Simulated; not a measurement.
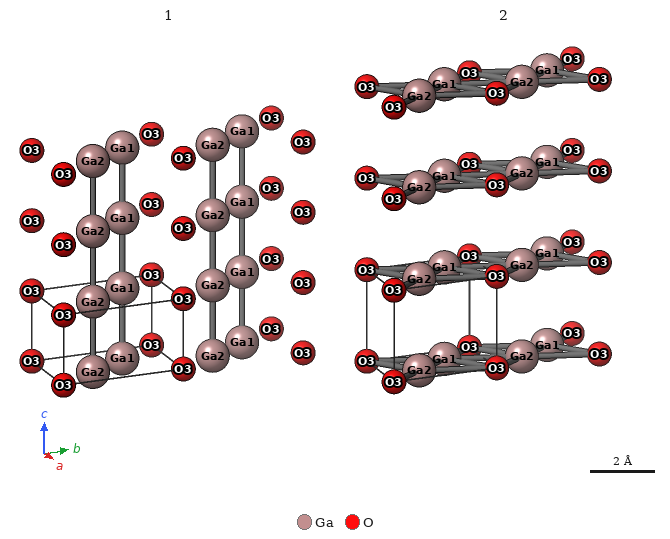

Two geometries of crystalline Ga2O (a generated structure, set up in P6/mmm) (coarse preliminary run), drawn at one scale. One is the start of a relaxation, the other its converged end. Style: ball-and-stick. Shown: the cell of the calculation, repeated 1 × 2 × 3 with one cell outlined, slightly off an axis.

All numbers below come from an electronic-structure code, DFT PBE, scalar-relativistic, plane waves, PAW. (plane-wave cutoff 420 eV; k-point mesh 6 × 6 × 8; occupations gaussian; smearing width 0.1 eV; no spin polarisation; cell and atoms relaxed; force threshold 0.04 eV/Å; at most 70 steps)

### Which geometry has the lower energy?

Structure 2 is the relaxed one. The atoms keep their places relative to the cell (all moves are under 0.005 Å). Cell: a = b 5.016 → 4.300 Å (−14.3 %), c 2.232 → 2.908 Å (+30.3 %). Volume −4.3 %. Near-neighbour distances that change, for instance: Ga1–Ga1 2.232 → 2.908 Å, Ga1–O3 2.896 → 2.483 Å, Ga1–Ga2 2.896 → 2.483 Å. The space group stays P6/mmm (No. 191). After 10 accepted moves (14 points after the start) the energy has fallen by 1.196 eV per cell of the calculation. All forces vanish by symmetry, so only the cell relaxes. The pressure goes from 1.34 to 0.11 GPa. The line search rejected the trial step at point 10 of the run, counted from 0. The SCF was repeated 3 times at an unchanged geometry on a basis and grid sized afresh for the cell, which shifted the energy by 61.6 meV per cell of the calculation at most.

Run time: the PBE cell relaxation behind this (3 atoms in its input) took 10 s of wall time on one thread of AMD EPYC 9R45 (Zen 5), with a peak memory of 0.4 GiB. Launch command: `dft run input.yaml --threads 1 --pin off --max-ram 2560MiB --backend cpu --events-out ev --progress --plain --runs-dir out`. The host was shared, so the time is rough. The program was a development build.
